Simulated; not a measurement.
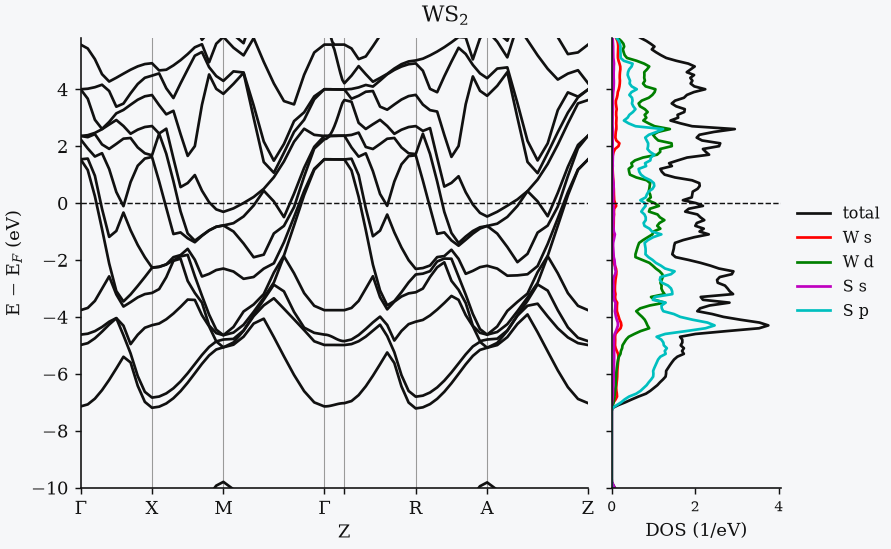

Band structure and density of states. Energies are counted from the Fermi level. The path runs straight from each named point to the next. The partial curves are projected on atomic shells.

The input:

```yaml
crystal:
  lattice:
    - [2.59173, 0.0, 0.0]
    - [0.0, 2.59173, 0.0]
    - [0.0, 0.0, 9.23417]
  atoms:
    - { symbol: W, position: [0.5, 0.5, 0.5] }
    - { symbol: S, position: [0.5, 0.5, 0.76566] }
    - { symbol: S, position: [0.5, 0.5, 0.23434] }
kpoints:
  mp_grid: { grid: [10, 10, 3] }
  band_path:
    path:
      - [0.0, 0.0, 0.0]
      - [0.0, 0.5, 0.0]
      - [0.5, 0.5, 0.0]
      - [0.0, 0.0, 0.0]
      - [0.0, 0.0, 0.5]
      - [0.0, 0.5, 0.5]
      - [0.5, 0.5, 0.5]
      - [0.0, 0.0, 0.5]
    npoints: 10
scf:
  occupations: { method: fermi_dirac, width: 0.05 }
hamiltonian:
  xc: pbe
  pseudopotentials: { kind: all_electron, lapw: { basis_error: 0.002 } }
output:
  forces: true
  stress: true
  eigenvalues: true
  fatbands: true
  dos: { projected: true, de: 0.1, e_range: [-20, 6] }
  populations: true
```

System: WS$_{2}$, space group P4/mmm (No. 123), 3 atoms in the cell.

Method: PBE, all-electron LAPW, no spin polarisation, no spin-orbit coupling, 10×10×3 k mesh in the self-consistent step, Fermi-Dirac smearing of 0.05 eV.

Q: Metal, semiconductor or insulator?

A: A metal: bands cross the Fermi level along this path.

Q: What carries the states at the Fermi level?

A: By projected weight, the states within 0.3 eV of the Fermi level are W d (52 %) and S p (42 %).

Q: Where is the centre of the W d band?

A: Over the range shown, the centre of the W d weight lies 0.0 eV above the Fermi level, and about 48 % of the shell is filled.

Q: What is the density of states at the Fermi level?

A: The density of states at the Fermi level is about 1.9 per eV and cell (mean within 0.25 eV), or 0.64 per atom.

The density of states comes from the program's own step for it, whose mesh and broadening can differ from those of the self-consistent step. Spin-orbit coupling is left out, which matters for W. The usual form of WS2 is the layered 2H or 3R polytype. Bands are joined in order of energy, so crossings between the computed points show as kinks or gaps.

The run behind this (3 atoms in its input) took 30 s on 2 threads of Intel Xeon Platinum 8375C (Ice Lake), with a peak memory of 0.52 GiB. Command: `dft run input.yaml --threads 2 --pin off --max-ram 6144MiB --backend cpu --events-out ev --progress --plain --runs-dir out`. The host was shared, so the time is rough. The program was a development build.
